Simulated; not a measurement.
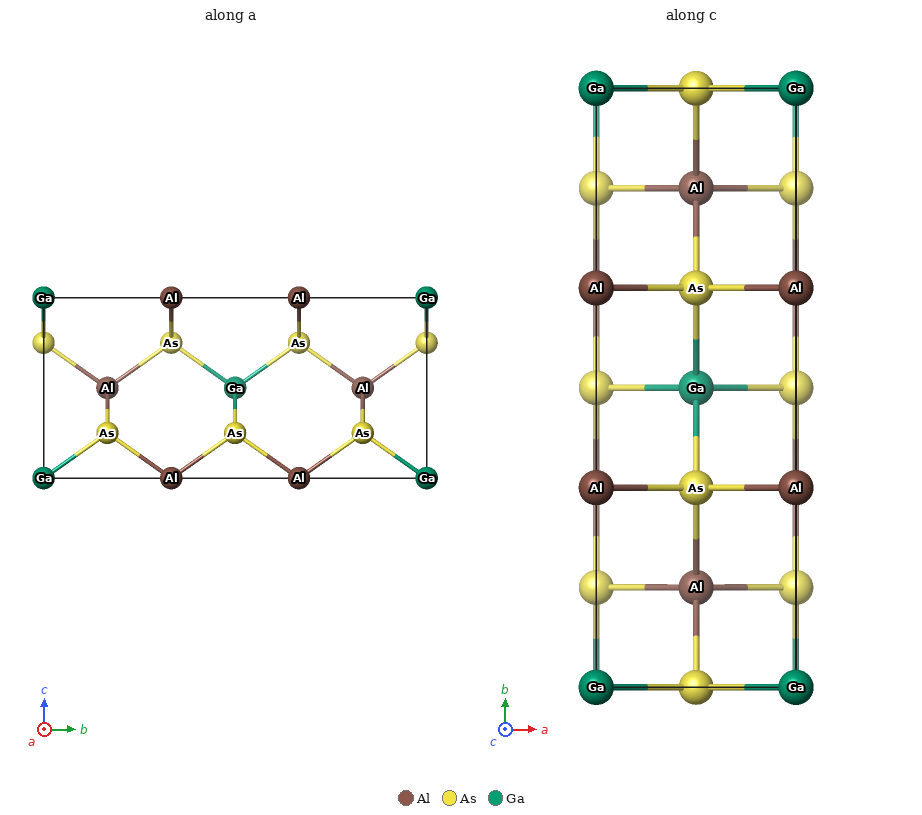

The crystal in a ball-and-stick representation, seen along the a axis and along the c axis. The conventional unit cell is outlined; an atom on or near a face, edge or corner is repeated at each equivalent position.

Al2GaAs3, space group Imm2 (No. 44), a = 4.01 Å, b = 12.04 Å, c = 5.67 Å, α = 90.00°, β = 90.00°, γ = 90.00°.

All computed values are from difference of finished runs, DFT, HSE06, plane waves, PAW. Settings: a basis cut at 420 eV.

What is the electronic character?

A semiconductor at this level, with a gap of 2.08 eV.

Provenance: a structure type filled with these elements by a generator (whether the compound takes this form wasn't checked). Earlier steps of the study, as a rule a relaxation of our own, may have changed the cell and positions, so they can lie some per cent off the listed ones. The program was used for an electronic-structure calculation on it.
